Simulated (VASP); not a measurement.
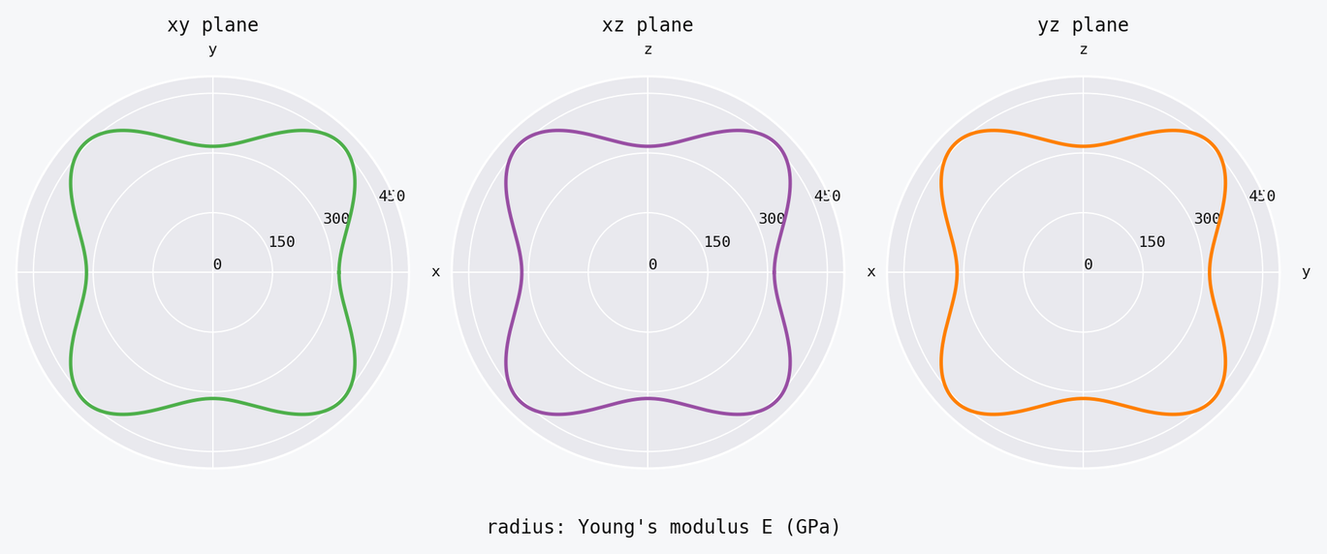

Plotted: Young's modulus as a function of direction in the xy, xz and yz planes.

Calculation (VASP 6.6.1): plane-wave DFT, no spin polarisation; elastic constants in Voigt order on the axes of the given cell. Level: PBEsol.

> For which of these solids was it computed?
A. Si, Fd-3m (No. 227), 18.7 Å³/atom
B. RbBr, Fm-3m (No. 225), 40.1 Å³/atom
C. SiC, F-43m (No. 216), 10.3 Å³/atom

C, SiC: E along x, y, z: 317, 317, 317 GPa. The others give: Si, E along x, y, z: 124, 124, 124 GPa; RbBr, E along x, y, z: 33.1, 33.1, 33.1 GPa.

On the elastic constants: by a convention, VASP's IBRION = 6 tables leave the cell's pressure out of the nine constants of the upper-left block (C11, C12, …, C33), while the moduli follow from the slopes of stress against strain, which include it. So each cell's pressure (negative under tension) was added to those nine before the moduli were worked out and drawn: SiC, 0.01 GPa; Si, 7.9 GPa; RbBr, 0.04 GPa.

Time and hardware: 3 timed runs behind this (PBEsol elastic-constant; inputs of 2 atoms) needed 2.7 to 16 min of wall time each, on one MPI rank of Intel Xeon Platinum 8375C (Ice Lake) or Intel Xeon Platinum 8488C (Sapphire Rapids). The hosts were shared with other jobs, which can slow a run.
